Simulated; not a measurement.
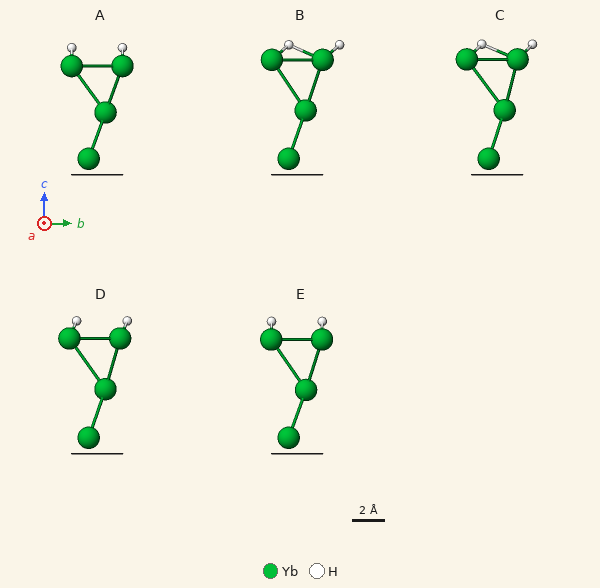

5 geometries from one constrained relaxation of a slab of composition Yb3H (cut from the Fm-3m phase), in shuffled order. A ball-and-stick model of the 2 × 1 repeat of the cell, outlined in the plane, without the vacuum, seen along the a axis.

The slab is the (1 1 1) face of Yb with H on it. 1 atoms are held fixed.

The calculation used DFT PBE, scalar-relativistic, plane waves, PAW. (plane-wave cutoff 420 eV; k-point mesh 9 × 9 × 1; occupations gaussian; smearing width 0.1 eV; no spin polarisation; dipole correction; atoms relaxed in a fixed cell; force threshold 0.03 eV/Å; at most 70 steps)

Q: Order the frames from highest to lowest energy.

A: A, E, D, C, B. They are steps 0, 3, 6, 8, 13, at +0.234 eV per cell of the calculation, +0.185 eV per cell of the calculation, +0.134 eV per cell of the calculation, +17.0 meV per cell of the calculation relative to the last. The largest move is that of the H atom, 1.09 Å at 80° to the normal (+c side). By element the largest moves are H 1.09 Å, Yb 0.40 Å. The lattice vectors keep their values. Among the contacts that change: H–Yb 3.403 → 2.334 Å, Yb–Yb 3.618 → 3.841 Å, H–Yb 2.181 → 2.333 Å, Yb–Yb 3.617 → 3.720 Å. Bond angles that change, for instance: Yb–H–Yb 115.7° → 104.7°. The energy falls by 0.234 eV per cell of the calculation in 12 accepted moves (13 points after the start). Largest force component: 0.39 eV/Å at the start, 0.017 eV/Å at the end. 1 step only repeated the SCF at the same geometry. The forces were under the threshold at step 3 (counted from 0), but the run went on from there.

Limits of the set-up: the periodic images lie only 3.7 Å apart, so the values are limited by the cell's size; 4f states are treated without a Hubbard U.

Timing: the PBE relaxation behind this (4 atoms in its input) took 1.7 min of wall time on 4 threads of Intel Xeon 6975P-C (Granite Rapids), with a peak memory of 0.82 GiB. Command: `dft run input.yaml --threads 4 --pin off --max-ram 10240MiB --backend cpu --events-out ev --progress --plain --runs-dir out`. The host was shared with other jobs. The program was a development build.
